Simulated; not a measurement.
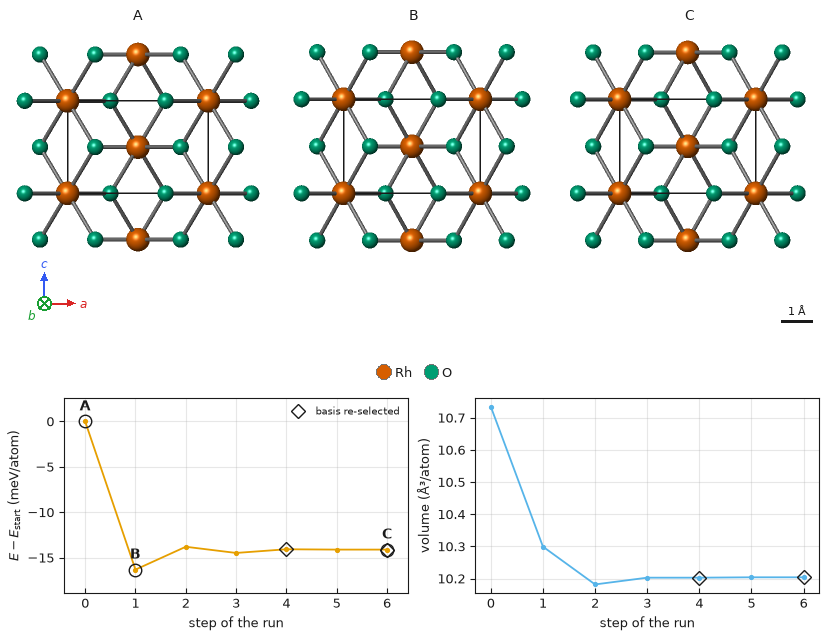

Frames of a relaxation of crystalline RhO₂ (a generated structure, set up in P4_2/mnm), marked on the history of the run. Style: ball-and-stick. Shown: the cell of the calculation, along the b axis.

The start is a swapped structure (rutile).

Theory: DFT, PAW plane waves, r2SCAN. Set-up: plane-wave cutoff 500 eV; k-point mesh 5 × 5 × 8; occupations gaussian; smearing width 0.0129 eV; collinear spin; cell and atoms relaxed; at most 40 steps.

> What happens along the run?

After 4 accepted moves (6 points after the start) the energy has fallen by 14.1 meV per atom. With the target pressure of 5 GPa, the enthalpy E + pV changes by −30.7 meV per atom. Largest force component: 0.011 eV/Å at the start, 0.00046 eV/Å at the end. The pressure goes from −6.15 to 5.00 GPa. At 2 points the geometry stayed and the basis and grid were re-selected for the new cell (energy shift of 0.4 meV per atom at most each time). The largest moves relative to the cell, 0.014 Å, are those of O atoms. Rh stays in place. The drawn cell changes as follows: a = b 4.610 → 4.461 Å (−3.2 %), c 3.030 → 3.076 Å (+1.5 %); the volume changes by −4.9 %. Near-neighbour distances that change, for instance: O–Rh 1.982 → 1.932 Å, O–Rh 1.982 → 1.965 Å. Among the angles between lasting bonds that change: O–Rh–O 80.3° → 77.0°, O–Rh–O 99.7° → 103.0°, Rh–O–Rh 99.7° → 103.0°. The space group stays P4_2/mnm (No. 136). Energy changes below include the shifts from bases selected anew. From step 0 to 1: O atoms move most (0.02 Å), volume −4.1 %, energy −16.3 meV per atom. From step 1 to 6: volume −0.9 %, energy +2.2 meV per atom.

```csv
step,"E − E(0), meV/atom","largest force component, eV/Å","pressure, GPa","volume, Å³/atom",note
0,0.00,0.0109,-6.15,10.735,
1,-16.30,0.1189,2.53,10.299,
2,-13.79,0.0034,5.61,10.182,
3,-14.47,0.0036,5.01,10.203,
4,-14.06,0.0034,5.04,10.203,"same geometry, new basis"
5,-14.10,0.0004,5.00,10.204,
6,-14.10,0.0005,5.00,10.204,"same geometry, new basis"
```

The run behind this (6 atoms in its input) needed 96 s of wall time on 2 threads of Intel Xeon Platinum 8488C (Sapphire Rapids). Command: `dft run input.yaml --threads 2 --pin off --max-ram 4096MiB --backend cpu --events-out ev --progress --plain --runs-dir out`. The host was shared, and the program was a development build.
